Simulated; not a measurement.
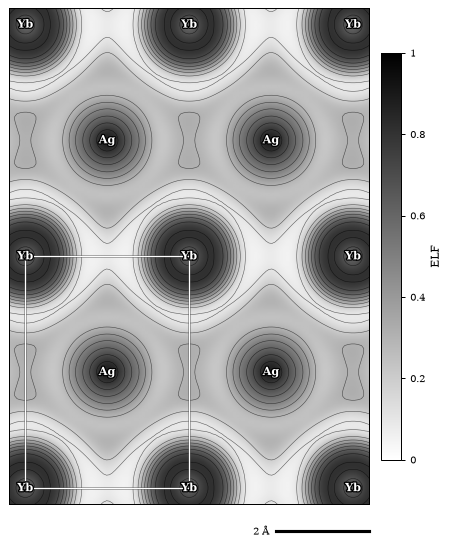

*YbAg. Electron localisation function on the (101) plane of the conventional cell.*

Space group Pm-3m; a structure from a database of computed crystals, not necessarily the ambient phase; a generated structure, not necessarily the stable one; changed on purpose from its base cell (volume × 0.88); computed pressure about 8 GPa in this cell; computed without spin polarisation; no Hubbard U on the f states and no spin–orbit coupling.

Method: DFT PBE, scalar-relativistic, plane waves, PAW.

**Interpret the plot.**

The section cuts through Yb and Ag sites.
Yb–Ag (3.04 Å): the ELF is about 0.15 at the midpoint; no localised pair shows between them.
The features right at Yb and Ag lie inside the PAW spheres, where the map follows smoothed inner orbitals and isn't to be read closely.

Cost: the PBE single point behind this (2 atoms in its input) took 16 s of wall time on one thread of Arm Neoverse N1, with a peak memory of 0.37 GiB. The host was shared with other jobs. The program was a development build.
